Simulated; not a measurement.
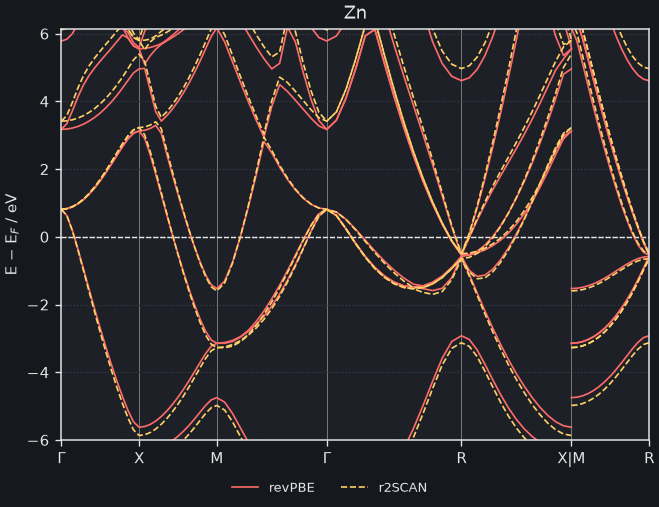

Band structures of Zn, space group Pm-3m (No. 221), 3 atoms in the cell (cubic a = 3.771 Å), by two methods on the same cell. Each is counted from its own Fermi level.

> How do the methods compare?

Both give a metal. Levels within 1 eV of the Fermi level in either run differ by 0.03 eV on average and by 0.09 eV at most (between R and X). Filled levels 1 to 5 eV under it lie 0.12 eV higher on average in revPBE than in r2SCAN.

Settings. revPBE: built-in PAW, no spin polarisation, no spin-orbit coupling, 7×7×7 k mesh, 420 eV cutoff, Fermi-Dirac smearing of 0.05 eV. r2SCAN: built-in PAW, no spin polarisation, no spin-orbit coupling, 7×7×7 k mesh, 500 eV cutoff, Fermi-Dirac smearing of 0.05 eV.

Bands are joined in order of energy. The cell is at −4 GPa in r2SCAN and 1 GPa in revPBE. The PAW data sets were made with another functional. The cell was built by a generator and needn't be a form met in nature.

Wall-clock times with 3 atoms in the input: revPBE band structure, 3.2 s; r2SCAN band structure, 5.4 s. They ran on 2 threads of Arm Neoverse V1. The times give a sense of scale, and aren't a controlled comparison. The hosts were shared, and the program was a development build.
